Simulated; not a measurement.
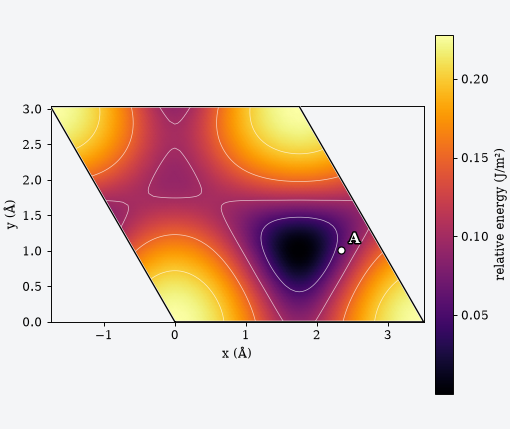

A bilayer of two Te₂Mo sheets of the 1H type, the upper one turned by 180 degrees about the normal (6 atoms in the cell). 
- The upper layer of a bilayer is slid over the lower one; relaxed at each slide: the heights of all atoms; the origin of the map has Te6 above Te2.
- Places are given modulo a cell vector. The map is drawn in real space over the plane of the slide.
- Grid: 6 × 6 points; 10 points were computed and 26 follow by symmetry.
- Energies are in J/m², from the lowest grid point.
- Level of theory: DFT PBE+D3(BJ), scalar-relativistic, plane waves, PAW. Settings: cutoff 420 eV, k-mesh 9×9×1, gaussian smearing 0.05 eV, no spin polarisation.

In the figure: a smooth colour map with a few white contour lines, the outline of one cell of the plane, the point A. Between grid points the surface is interpolated.

**Is A at rest? If not, where is it pushed?**

A, at (5/6, 2/6) of the cell vectors, is not a stationary point. The computed force is 0.12 eV/Å in the plane, pointing left in the picture (components −0.11 and 0.04 eV/Å, for the cell of 10.64 Å², or 0.18 J/m² for each Å).

PAW datasets: the set soft_1.

Time and hardware: a run of the calculation behind this (6 atoms in its input) took 51 min of wall time on one thread of Arm Neoverse V1. Command: `dft run input.yaml --threads 1 --pin off --max-ram 3072MiB --backend cpu --events-out ev --progress --plain --runs-dir out`. The host was shared, so the time is rough. The program was a development build.
